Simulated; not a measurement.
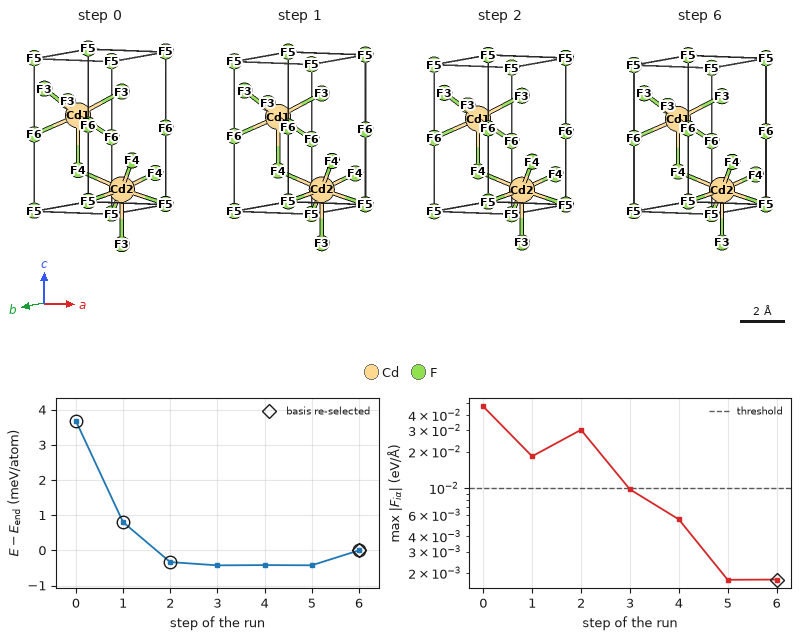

Frames of a relaxation of crystalline CdF$_{2}$ (built on the SnS2-186 type type), marked on the history of the run. The picture is a ball-and-stick view of the cell of the calculation, seen from a free direction.

Theory: DFT, r2SCAN+rVV10, plane waves, PAW. Set-up: plane-wave cutoff 500 eV; k-point mesh 12 × 12 × 4; occupations fermi dirac; smearing width 0.03 eV; no spin polarisation; cell and atoms relaxed; force threshold 0.01 eV/Å; at most 120 steps.

Describe the path.

Answer. The energy falls by 3.7 meV per atom in 5 accepted moves (6 points after the start). Largest force component: 0.047 eV/Å at the start, 0.0018 eV/Å at the end. Pressure: −1.20 GPa at the start and 0.04 GPa at the end. The SCF was repeated once at an unchanged geometry on a basis and grid sized afresh for the cell, which shifted the energy by 0.4 meV per atom at most. The largest moves relative to the cell, 0.020 Å, are those of F5 and F6. F6 goes along −c. By element the largest moves are F 0.020 Å, Cd 0.012 Å. Cell: a = b 3.620 → 3.640 Å (+0.5 %), c 7.057 → 6.765 Å (−4.1 %). Volume −3.1 %. Near-neighbour distances that change, for instance: Cd1–F4 2.535 → 2.434 Å, Cd1–F6 2.230 → 2.241 Å, Cd1–F3 2.314 → 2.305 Å. The space group stays P6_3mc (No. 186). Cost: 3.5 min on 2 threads of Intel(R) Xeon(R) Processor @ 2.50GHz (Skylake/Cascade Lake) (shared host), peak memory 0.69 GiB. Energy changes below include the shifts from bases selected anew. From step 0 to 1: F atoms move most (0.02 Å), volume −2.3 %, energy −2.9 meV per atom. From step 1 to 2: volume −1.1 %, energy −1.1 meV per atom. From step 2 to 6: volume +0.2 %, energy +0.3 meV per atom.
